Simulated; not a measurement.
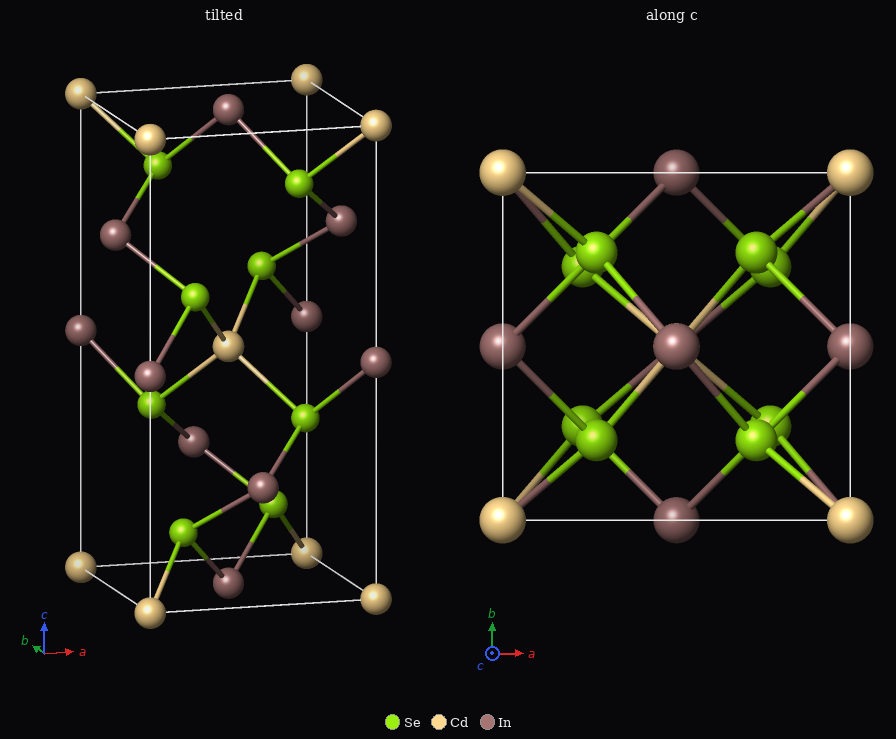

The figure gives a ball-and-stick picture of the atoms, viewed slightly off an axis and along the c axis. The lines enclose the conventional unit cell; boundary atoms appear with their images. Cell: a = 5.82 Å, b = 5.82 Å, c = 11.92 Å, α = 90.00°, β = 90.00°, γ = 90.00°.

The structure is a generated cell, made by putting these elements into a known structure type (the compound may or may not exist in this form); no relaxation was done. The program was used for an electronic-structure calculation on it.

Q: Characterise what is shown.

A: The stoichiometry is CdIn$_{2}$Se$_{4}$. Symmetry: I-4 (No. 82), body-centred tetragonal lattice. It has 14 atoms to the cell (2 Cd, 4 In, 8 Se). Se sits among two In and one Cd in a trigonal pyramidal arrangement (about 2.6 Å to In, 2.6 Å to Cd). The neighbours of Cd are four Se in a distorted tetrahedral arrangement at about 2.6 Å. Each In atom has four Se in a distorted tetrahedral arrangement at about 2.6 Å around it. The bonds build a three-dimensional framework.

Computational set-up: DFT, PAW plane waves, PBE, a basis cut at 420 eV, k-points about 0.24 Å⁻¹ apart, Gaussian smearing of 0.027 eV, no spin polarisation.

Q: Classify it as metallic or gapped, with the value.

A: A semiconductor at this level, with a gap of 0.94 eV on the k-mesh.

Q: List the Bader charges.

A: Cd +0.68 e; In +1.02 e; Se -0.68 e.

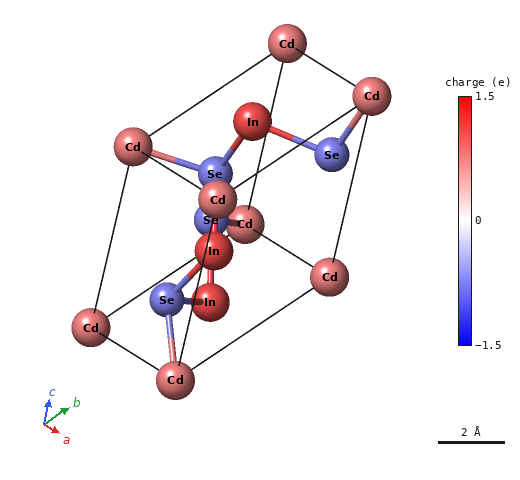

The atoms coloured by those charges. The run's cell of 7 atoms is drawn, so axes and origin can differ from the first picture.

Q: Is the structure relaxed at this level of theory?

A: No. The largest force is 0.34 eV/Å, on Se. The pressure is 2.2 GPa, so the cell would expand.

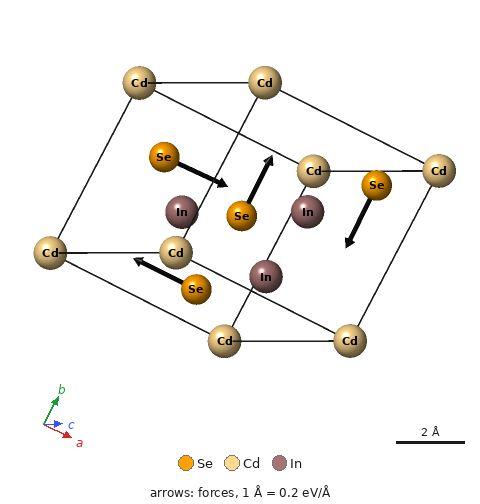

The forces as arrows. The run's cell of 7 atoms is drawn, so axes and origin can differ from the first picture.

Run time: the run behind this (7 atoms in its input) took 2.8 min of wall time on one thread (processor not recorded). The program was a development build.
